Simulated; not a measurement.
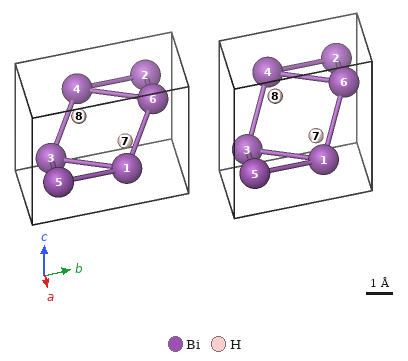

Two geometries of crystalline Bi3H (built on the Ni3Sn (D0_19)_194 type) (coarse preliminary run), drawn at one scale. One is the start of a relaxation, the other its converged end. A ball-and-stick model of the cell of the calculation, seen from a free direction.

The calculation used DFT PBE, scalar-relativistic, plane waves, PAW. Settings: plane-wave cutoff 420 eV; k-point mesh 3 × 3 × 4; occupations gaussian; smearing width 0.1 eV; no spin polarisation; cell and atoms relaxed; force threshold 0.04 eV/Å; at most 70 steps.

### Which one is relaxed?

The left one is the relaxed one. Case: Ni3Sn (D0_19) type (P6_3/mmc, No. 194). The largest moves relative to the cell, 0.27 Å, are those of Bi1, Bi2, Bi3, Bi4, Bi5 and Bi6. Bi1 goes along [−1 −2 0]. H stays in place. The volume changes by +6.4 %, with a = b 6.597 → 7.491 Å (+13.6 %), c 5.295 → 4.369 Å (−17.5 %). Some distances before and after: Bi1–Bi3 3.305 → 4.217 Å, Bi1–Bi3 (another image) 3.292 → 3.273 Å, Bi1–Bi2 3.263 → 3.271 Å. Bond angles that change, for instance: Bi2–Bi1–Bi2 108.4° → 83.8°, Bi2–Bi1–Bi6 60.8° → 80.3°, Bi2–Bi1–Bi3 120.4° → 130.1°. The space group stays P6_3/mmc (No. 194). The energy falls by 133 meV per atom in 9 accepted moves (12 points after the start). Largest force component: 0.41 eV/Å at the start, 0.00048 eV/Å at the end. Pressure: 4.14 GPa at the start and 0.03 GPa at the end. The line search rejected the trial step at point 6 of the run, counted from 0. At 2 points the geometry stayed and the basis and grid were re-selected for the new cell (energy shift of 3.9 meV per atom at most each time). The run took 42 s on 1 thread of Intel(R) Xeon(R) 6975P-C (Granite Rapids) (shared host), peak memory 0.51 GiB.
